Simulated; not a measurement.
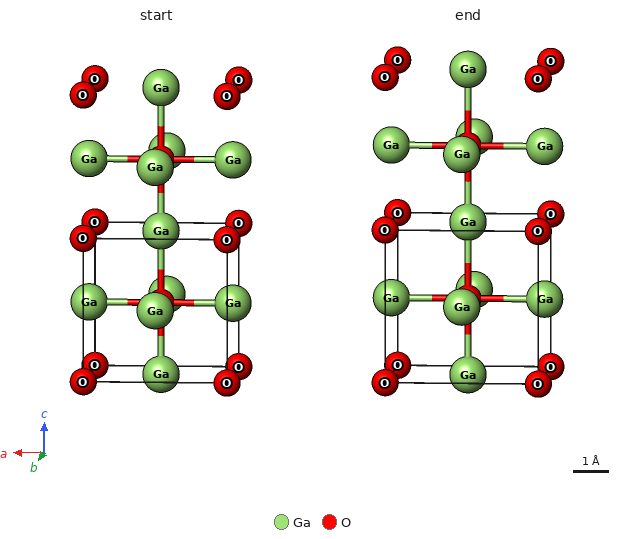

The structure of a crystal of Ga$_{3}$O$_{2}$ (a generated structure, set up in Pm-3m) (coarse preliminary run) before (left) and after (right) a relaxation, at one scale.

A ball-and-stick model of the cell of the calculation, repeated 1 × 1 × 2 with one cell outlined, seen from a free direction.

Method: DFT PBE, scalar-relativistic, plane waves, PAW. Set-up: plane-wave cutoff 420 eV; k-point mesh 4 × 4 × 4; occupations gaussian; smearing width 0.1 eV; no spin polarisation; cell and atoms relaxed; force threshold 0.04 eV/Å; at most 70 steps.

Question: Summarise the run.

Answer: No atom moves by more than 0.005 Å relative to the cell. The drawn cell changes as follows: a = b = c 4.145 → 4.415 Å (+6.5 %); the volume changes by +20.8 %. Some distances before and after: Ga–O 2.073 → 2.207 Å. The space group stays Pm-3m (No. 221). After 3 accepted moves (5 points after the start) the energy has fallen by 129 meV per atom. All forces vanish by symmetry, so only the cell relaxes. The pressure goes from 15.21 to 0.33 GPa. At 2 points the geometry stayed and the basis and grid were re-selected for the new cell (energy shift of 14.1 meV per atom at most each time). Cost: 11 s on 1 thread of Intel(R) Xeon(R) Platinum 8259CL CPU @ 2.50GHz (Skylake/Cascade Lake), on a shared host, peak memory 0.39 GiB.

Limits of the set-up: the k-point mesh may be coarse for a cell with partly filled bands.
